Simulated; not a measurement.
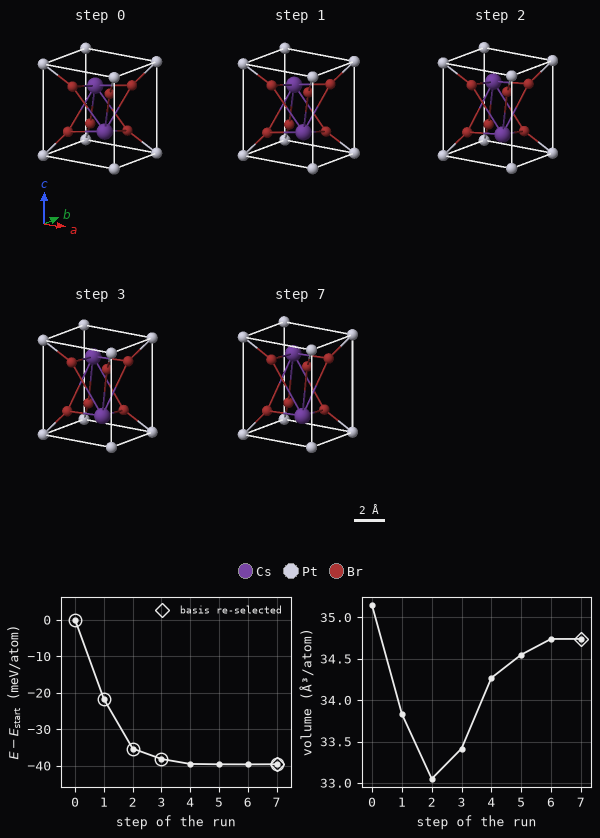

Frames of a relaxation of a crystal of Cs2PtBr6 (built on the K2TiF6-164 type type), marked on the history of the run. Style: ball-and-stick. Shown: the cell of the calculation, slightly off an axis.

Computed with DFT, PBEsol, plane waves, PAW.

The input:
```yaml
crystal:
  lattice:
    - [7.67636948, 0.0, 0.0]
    - [-3.83818474, 6.64793098, 0.0]
    - [0.0, 0.0, 6.19796532]
  atoms:
    - { symbol: Cs, position: [0.33333333, 0.66666667, 0.69778717] }
    - { symbol: Cs, position: [0.66666667, 0.33333333, 0.30221283] }
    - { symbol: Pt, position: [0.0, 0.0, 0.0] }
    - { symbol: Br, position: [0.31684026, 0.15842013, 0.77230011] }
    - { symbol: Br, position: [0.84157987, 0.15842013, 0.77230011] }
    - { symbol: Br, position: [0.84157987, 0.68315974, 0.77230011] }
    - { symbol: Br, position: [0.15842013, 0.31684026, 0.22769989] }
    - { symbol: Br, position: [0.68315974, 0.84157987, 0.22769989] }
    - { symbol: Br, position: [0.15842013, 0.84157987, 0.22769989] }
kpoints:
  mp_grid: { grid: [6, 6, 4] }
hamiltonian:
  xc: pbesol
scf:
  occupations: { method: fermi_dirac, width: 0.03 }
relax:
  f_tol: 0.01
  cell: {}
  max_steps: 120
```

Command:
```bash
dft run input.yaml --threads 4 --pin off --max-ram 4608MiB --backend cpu --events-out ev --progress --plain --runs-dir out
```

What happens along the run?

Answer. The largest moves relative to the cell, 0.50 Å, are those of Cs1 and Cs2. Cs2 goes along −c. Largest moves by element: Cs 0.50 Å, Br 0.09 Å. Pt stays in place. The volume changes by −1.2 %, with a = b 7.676 → 7.393 Å (−3.7 %), c 6.198 → 6.606 Å (+6.6 %). Near-neighbour distances that change, for instance: Cs1–Br7 3.728 → 4.318 Å, Cs1–Br7 (another image) 4.024 → 3.673 Å, Cs1–Br4 3.867 → 3.699 Å, Pt3–Br4 2.535 → 2.476 Å. Among the angles between lasting bonds that change: Cs2–Br9–Cs2 165.9° → 176.0°, Cs1–Br9–Pt3 162.4° → 156.1°, Cs1–Br9–Cs1 106.1° → 111.2°. The space group stays P-3m1 (No. 164). The energy falls by 39.6 meV per atom in 6 accepted moves (7 points after the start). The largest force component goes from 0.47 to 0.0022 eV/Å. The pressure goes from −2.14 to 0.01 GPa. At 1 point the geometry stayed and the basis and grid were re-selected for the new cell (energy shift of less than 0.05 meV per atom at most each time). Energy changes below include the shifts from bases selected anew. From step 0 to 1: Br atoms move most (0.07 Å), volume −3.7 %, energy −21.7 meV per atom. From step 1 to 2: Cs atoms move most (0.18 Å), volume −2.3 %, energy −13.6 meV per atom. From step 2 to 3: Cs atoms move most (0.20 Å), volume +1.1 %, energy −2.9 meV per atom. From step 3 to 7: Cs atoms move most (0.05 Å), volume +4.0 %, energy −1.4 meV per atom.

The PBEsol relaxation behind this (9 atoms in its input) took 99 s of wall time on 4 threads of Intel Xeon at 2.5 GHz (Skylake/Cascade Lake), with a peak memory of 0.94 GiB. The host was shared, and the program was a development build.
